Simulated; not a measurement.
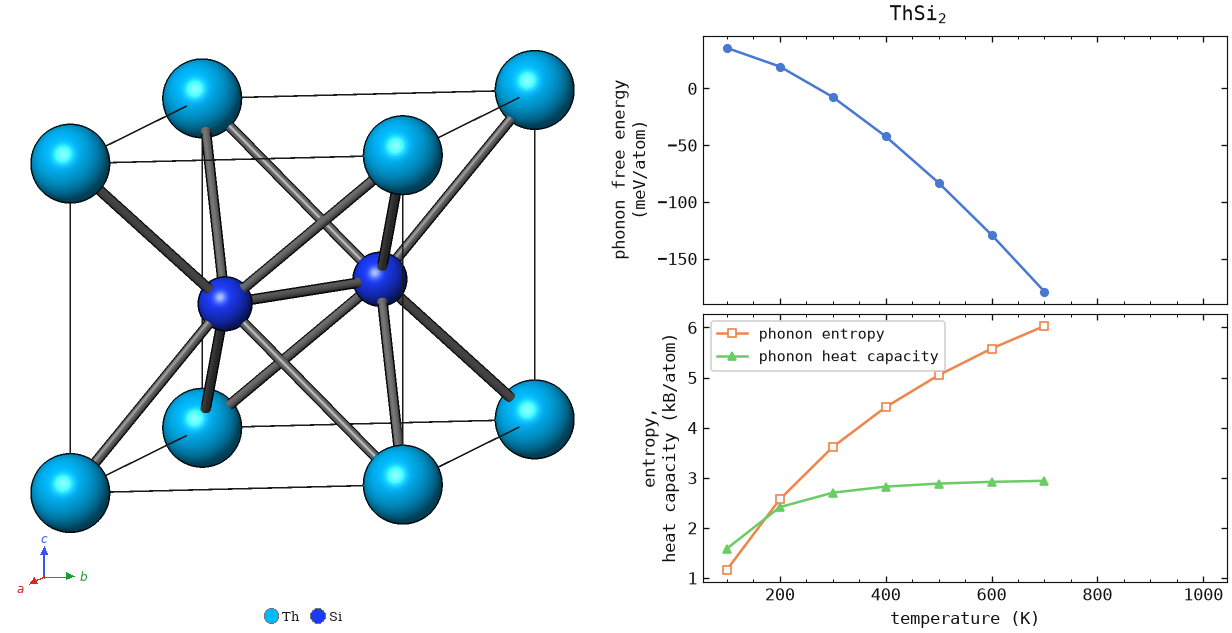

Plotted: phonon free energy, phonon entropy and phonon heat capacity against temperature for ThSi₂, space group P6/mmm (No. 191) (cell built by us, not taken from a database). The conventional cell is drawn beside the plot.

Cell as given: a = 4.092 Å, b = 4.092 Å, c = 4.120 Å, α = 90.00°, β = 90.00°, γ = 120.00°; 3 atoms.

Method: plane-wave density functional theory, PAW datasets, Gaussian smearing 0.15 eV: harmonic lattice thermodynamics at fixed volume from displacements in the supercell given; kB is Boltzmann's constant. Level: PBEsol, no spin polarisation.

- PAW set: soft_2
- wave cutoff: 420 eV
- symmetry use: detected
- k mesh of unit cell: 10×10×8
- supercell: (2, 2, 2)

The points at temperature 800 K, 900 K and 1000 K are left out of the plot. What values does the calculation give there?

```
temperature (K)  phonon free energy (meV/atom)  phonon entropy (kB/atom)  phonon heat capacity (kB/atom)
            800                           -233                     6.424                           2.954
            900                           -290                     6.772                           2.963
           1000                           -349                     7.085                           2.970
```

Note: a metal or a gap under 0.1 eV, low and unstable modes depend on mesh and smearing.

Cost: a run of the PBEsol phonon calculation behind this took 58 s of wall time on 4 threads of AMD EPYC 9B14 (Zen 4), with a peak memory of 2.9 GiB. Command: `dft run input.yaml --threads 4 --pin off --max-ram 8192MiB --backend cpu --events-out ev --progress --plain --runs-dir out`. The host was shared, so the time is rough. The program was a development build.
